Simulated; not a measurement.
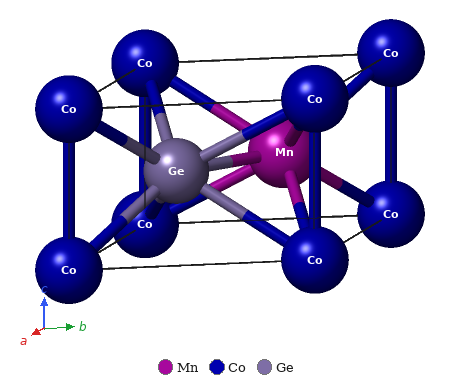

The crystal in a ball-and-stick representation, seen slightly off an axis. Atoms at the boundary of the conventional unit cell (the box) are drawn once for each face, edge or corner they touch. Cell: a = 4.08 Å, b = 4.08 Å, c = 2.66 Å, α = 90.00°, β = 90.00°, γ = 120.00°.

Provenance: a random cell made by a generator, so it need not be a real form of the compound. Earlier steps of the study may have refined or changed the cell and positions. The program was used for an electronic-structure calculation on it.

Question: Characterise what is shown.

Answer: The formula is MnCoGe. Space group P-6m2 (No. 187), lattice primitive hexagonal. With Z = 1, the cell contains 1 Mn, 1 Co, 1 Ge. About every Co there are six Mn, six Ge and two Co (about 2.7 Å to Mn, 2.7 Å to Ge, 2.7 Å to Co). Each Ge atom is coordinated by six Co, three Mn and two Ge (about 2.7 Å to Co, 2.4 Å to Mn, 2.7 Å to Ge). Not all metal-metal contacts are counted. The bonds build a three-dimensional framework.

Calculation details: unnamed code, DFT PBE, scalar-relativistic, plane waves, PAW; a cutoff energy of 420 eV, a 12×12×18 mesh of k-points, Gaussian smearing of 0.1 eV, collinear spins.

Question: Which atoms carry magnetic moments in this run, and how do they order?

Answer: The state reached is ferromagnetic. Sizes: Mn 2.3 μB and Co 1.2 μB; net moment 3.5 μB in the run's cell of 3 atoms.

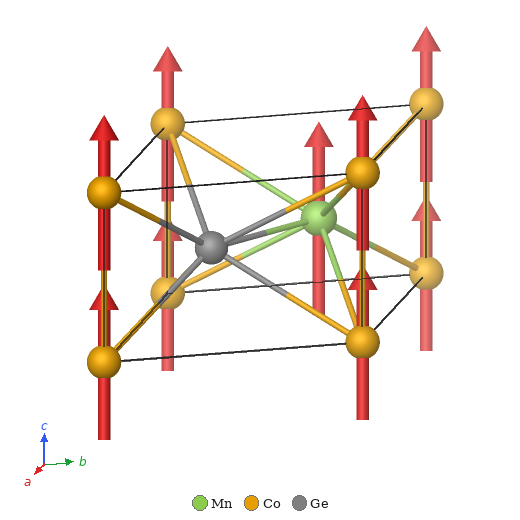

Site moments above 0.25 μB as arrows, small induced ones on non-metal atoms left out (red along the largest or up, blue against, purple across). The run's cell of 3 atoms is drawn.

Question: What is the electronic character?

Answer: A metal: bands cross the Fermi level.

Question: What are the atomic charges by Bader's partition?

Answer: Mn +0.24 e; Co -0.04 e; Ge -0.20 e.

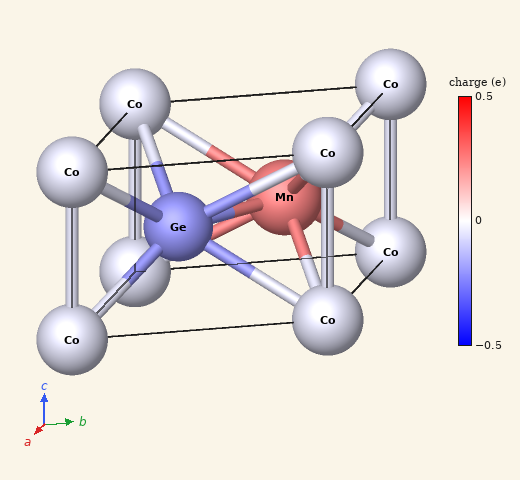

The atoms coloured by those charges. The run's cell of 3 atoms is drawn.

Question: Is this an equilibrium geometry for the method given?

Answer: Yes. All forces vanish to within 0.01 eV/Å. The pressure is 0.0 GPa, close to zero.

Run time: the run behind this (3 atoms in its input, 2 SCF iterations) took 81 s of wall time on one thread of Intel Xeon Platinum 8488C (Sapphire Rapids), with a peak memory of 0.72 GiB. Launch command: `dft run input.yaml --threads 1 --pin off --max-ram 2560MiB --backend cpu --events-out ev --progress --plain --runs-dir out`. The host was shared with other jobs. The program was a development build.
